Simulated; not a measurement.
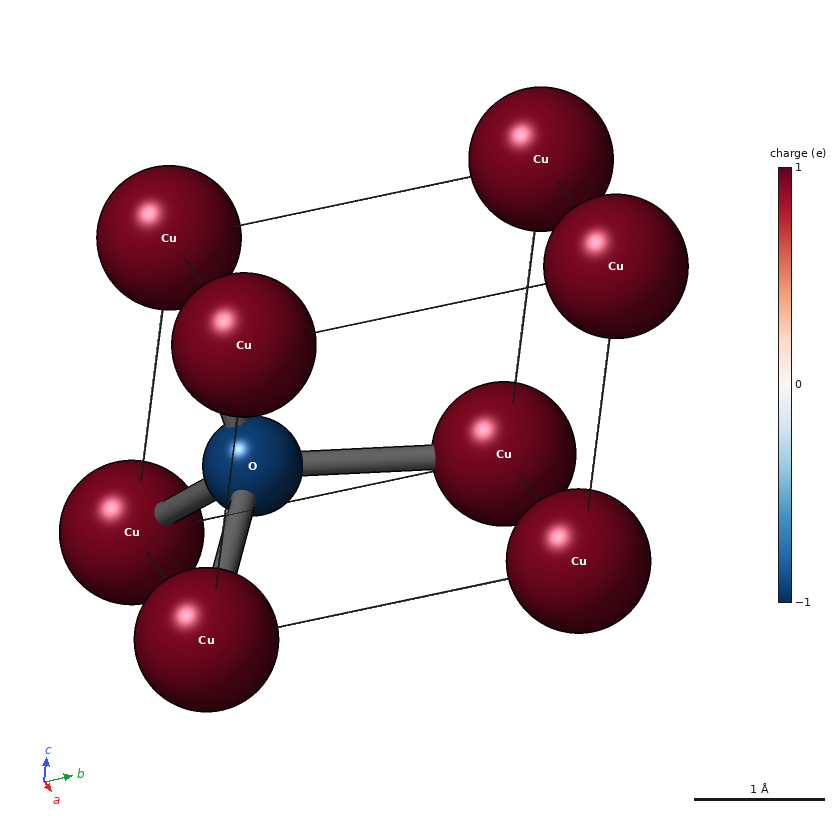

The figure gives a ball-and-stick picture of the atoms, viewed slightly off an axis. One simulation cell is outlined, and atoms on its boundary appear in each equivalent place. The atoms of this CuO cell are coloured by their Bader charge.

Level of theory and settings: unnamed code, DFT, PAW plane waves, PBE+U, spin-orbit, cutoff 420 eV, a 7×7×7 sampling of the Brillouin zone, Fermi-Dirac smearing of 0.023 eV, U_eff = 5.52 eV on Cu d, no moments seeded, so the run stays non-magnetic, spinor wavefunctions.

Question: Interpret the colouring.

Answer: Most positive: Cu; most negative: O. Charges: about Cu +0.9 e; O -0.9 e.

The structure comes from a generated cell, made by putting these elements into a known structure type (the compound may or may not exist in this form), with the atoms shaken. The final geometry of a relaxation with the program, DFT, PAW plane waves, PBE+U, spin-orbit is shown.

Timing: the run behind this (2 atoms in its input) took 4.8 min of wall time on 2 threads of AMD EPYC 7R43 (Zen 3), with a peak memory of 0.76 GiB. The host was shared, so the time is rough. The program was a development build.
